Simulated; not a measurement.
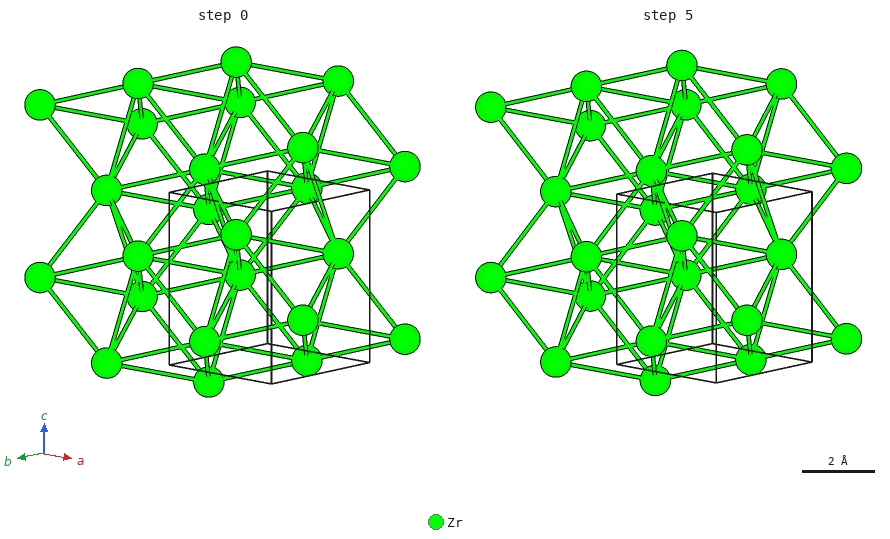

The structure of solid Zr (built on the hcp type) before (left) and after (right) a relaxation, at one scale.

The picture is a ball-and-stick view of the cell of the calculation, repeated 2 × 3 × 2 with one cell outlined, seen from a free direction.

The calculation used an electronic-structure code, DFT LDA, scalar-relativistic, plane waves, PAW. (plane-wave cutoff 600 eV; k-point mesh 16 × 16 × 8; occupations gaussian; smearing width 0.05 eV; no spin polarisation; cell and atoms relaxed; force threshold 0.01 eV/Å; at most 60 steps)

Question: Describe what moved and what it gained.

Answer: The energy falls by 28.5 meV per atom in 3 accepted moves (5 points after the start). All forces vanish by symmetry, so only the cell relaxes. The pressure goes from −5.97 to 0.03 GPa. The line search rejected the trial step at point 1 of the run, counted from 0. The SCF was repeated once at an unchanged geometry on a basis and grid sized afresh for the cell, which shifted the energy by less than 0.05 meV per atom at most. No atom moves by more than 0.005 Å relative to the cell. The drawn cell changes as follows: a = b 3.230 → 3.147 Å (−2.6 %), c 5.145 → 5.079 Å (−1.3 %); the volume changes by −6.3 %. Near-neighbour distances that change, for instance: Zr–Zr 3.230 → 3.147 Å, Zr–Zr 3.177 → 3.123 Å. The space group stays P6_3/mmc (No. 194).

Run time: the LDA cell relaxation behind this (2 atoms in its input) took 18 s of wall time on 4 threads (processor not recorded). The program was a development build.
